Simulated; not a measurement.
System: TiO₂, space group Fm-3m, 3 atoms in the cell, fluorite type.

```cif
data_structure
_symmetry_space_group_name_H-M 'Fm-3m'
_symmetry_Int_Tables_number 225
_cell_length_a 4.7937
_cell_length_b 4.7937
_cell_length_c 4.7937
_cell_angle_alpha 90.000
_cell_angle_beta 90.000
_cell_angle_gamma 90.000
_cell_volume 110.15
loop_
_atom_site_label
_atom_site_type_symbol
_atom_site_symmetry_multiplicity
_atom_site_Wyckoff_symbol
_atom_site_fract_x
_atom_site_fract_y
_atom_site_fract_z
_atom_site_occupancy
Ti1 Ti 4 a 0.00000 0.00000 0.00000 1
O1 O 8 c 0.25000 0.75000 0.75000 1
```

Level of theory: DFT, PBE, plane waves, PAW, no spin polarisation, 10×10×10 k mesh, 420 eV cutoff.

What does the calculation give for the electronic structure? The path is Γ–X–U|K–Γ–L–W–X.

The bands leave a gap. The gap along this path is 1.14 eV and indirect, from the valence-band top at X to the conduction-band bottom at Γ; the smallest direct gap is 1.85 eV, at X. The top valence level at X is a single band, not degenerate (spin aside). The top valence band spans 2.5 eV and the lowest conduction band 0.8 eV. The direct gaps are 2.02 eV at Γ, 4.04 eV at L and 1.85 eV at X.

The cell is at 6 GPa in this functional.

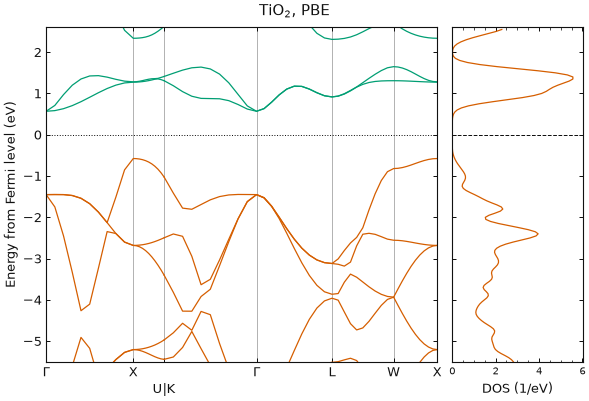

Band structure and density of states. Energies are counted from the Fermi level. The curve is built from the levels of the k mesh with Gaussians 0.3 eV wide, which also blur the band edges.

The PBE band structure behind this (3 atoms in its input) needed 1.1 s of wall time on 2 threads of Arm Neoverse V1. The command was `dft run input.yaml --threads 2 --pin off --max-ram 2211MiB --backend cpu --events-out ev --progress --plain --runs-dir out`. The host was shared, so the time is rough. The program was a development build.
